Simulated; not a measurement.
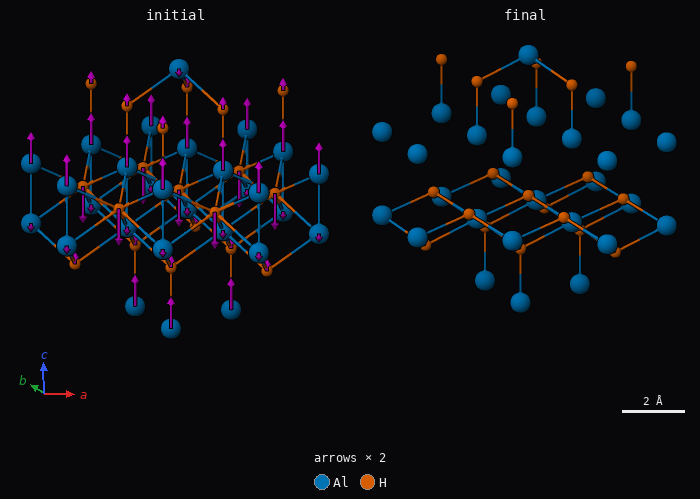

The structure of crystalline AlH (a generated structure, set up in R3m) (coarse preliminary run) before (left) and after (right) a relaxation, at one scale. The purple arrows give the displacements (the part carried along by the change of the cell is left out), 2 times their true length.

A ball-and-stick model of the atoms within 5.0 Å of the atom that moves most (axes of the conventional cell (3 times the calculation's cell)), seen slightly off an axis. Lengths and directions refer to the drawn axes.

These are results of an electronic-structure code, DFT PBE, scalar-relativistic, plane waves, PAW, not measurements.

The input:
```yaml
crystal:
  lattice:
    - [1.56721074, 0.90482954, 5.103002]
    - [-1.56721074, 0.90482954, 5.103002]
    - [0.0, -1.80965908, 5.103002]
  atoms:
    - { symbol: Al, position: [0.73626143, 0.73626143, 0.73626143] }
    - { symbol: Al, position: [0.86694107, 0.86694107, 0.86694107] }
    - { symbol: H, position: [0.0, 0.0, 0.0] }
    - { symbol: H, position: [0.47252286, 0.47252286, 0.47252286] }
basis:
  ecutwfc: 420
kpoints:
  mp_grid: { grid: [6, 6, 6] }
hamiltonian:
  xc: pbe
scf:
  occupations: { method: gaussian, width: 0.1 }
  lower_state_search: "off"
output:
  forces: true
  stress: true
  eigenvalues: true
relax:
  adjacent_minimum: "off"
  f_tol: 0.04
  max_steps: 70
  cell: { stress_tol: 0.4 }
```

Command:
```bash
dft run input.yaml --threads 1 --pin off --max-ram 2560MiB --backend cpu --events-out ev --progress --plain --runs-dir out
```

Describe what moved and what it gained.

The atom that moves furthest relative to the cell is H4 (0.65 Å along −c). Largest moves by element: H 0.65 Å, Al 0.55 Å. The volume changes by +1.3 %, with a = b 3.134 → 3.098 Å (−1.2 %), c 15.309 → 15.885 Å (+3.8 %). Among the contacts that change: Al1–Al2 2.001 → 2.780 Å, Al2–H4 2.037 → 2.813 Å, Al2–H3 2.037 → 1.799 Å, Al1–H4 2.100 → 1.889 Å. Near contacts open: Al1–Al2 (2.00 → 2.78 Å). The space group stays R3m (No. 160). The energy falls by 616 meV per atom in 6 accepted moves (7 points after the start). Largest force component: 8.6 eV/Å at the start, 0.0087 eV/Å at the end. Pressure: 16.38 GPa at the start and −0.03 GPa at the end. At 1 point the geometry stayed and the basis and grid were re-selected for the new cell (energy shift of 0.2 meV per atom at most each time).

Timing: the PBE cell relaxation behind this (4 atoms in its input) took 13 s (wall time) on one thread of Arm Neoverse V1, with a peak memory of 0.29 GiB. The host was shared, and the program was a development build.
